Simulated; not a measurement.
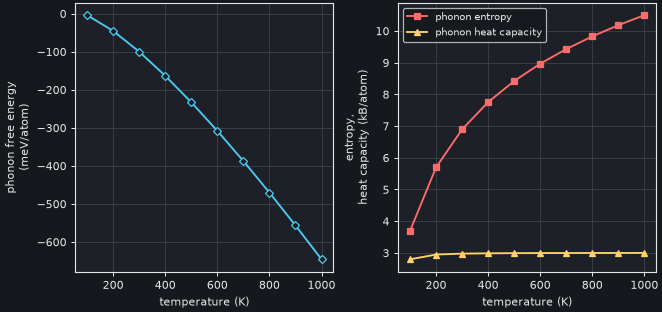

Plotted: phonon free energy, phonon entropy and phonon heat capacity against temperature for YbTl₃, space group Pm-3m (No. 221) (cell built by us, not taken from a database).

Cell as given: a = 4.705 Å, b = 4.705 Å, c = 4.705 Å, α = 90.00°, β = 90.00°, γ = 90.00°; 4 atoms.

Computed with an electronic-structure code: plane-wave density functional theory, PAW datasets, Gaussian smearing 0.15 eV: harmonic lattice thermodynamics at fixed volume from displacements in the supercell given; kB is Boltzmann's constant. Level: PBEsol, no spin polarisation.

PAW set soft_2; wave cutoff 420 eV; k mesh of unit cell 8×8×8; supercell (2, 2, 2).

Q: What does the phonon free energy do across the range?

A: It falls from −4 meV/atom at temperature 100 K to −646 meV/atom at 1000 K.

Q: What does the phonon entropy do across the range?

A: It rises from 3.692 kB/atom at temperature 100 K to 10.496 kB/atom at 1000 K.

Note: a metal or a gap under 0.1 eV, low and unstable modes depend on mesh and smearing.

The computed values:

```csv
temperature (K),phonon free energy (meV/atom),phonon entropy (kB/atom),phonon heat capacity (kB/atom)
100,-4,3.692,2.796
200,-46,5.694,2.947
300,-100,6.895,2.976
400,-163,7.753,2.986
500,-233,8.420,2.991
600,-308,8.965,2.994
700,-387,9.427,2.995
800,-470,9.827,2.996
900,-557,10.180,2.997
1000,-646,10.496,2.998
```

Time and hardware: the PBEsol phonon run behind this needed 4.8 min of wall time on 4 threads of Intel Xeon Platinum 8259CL (Skylake/Cascade Lake), with a peak memory of 6.8 GiB. Launch command: `dft run input.yaml --threads 4 --pin off --max-ram 8192MiB --backend cpu --events-out ev --progress --plain --runs-dir out`. The host was shared with other jobs. The program was a development build.
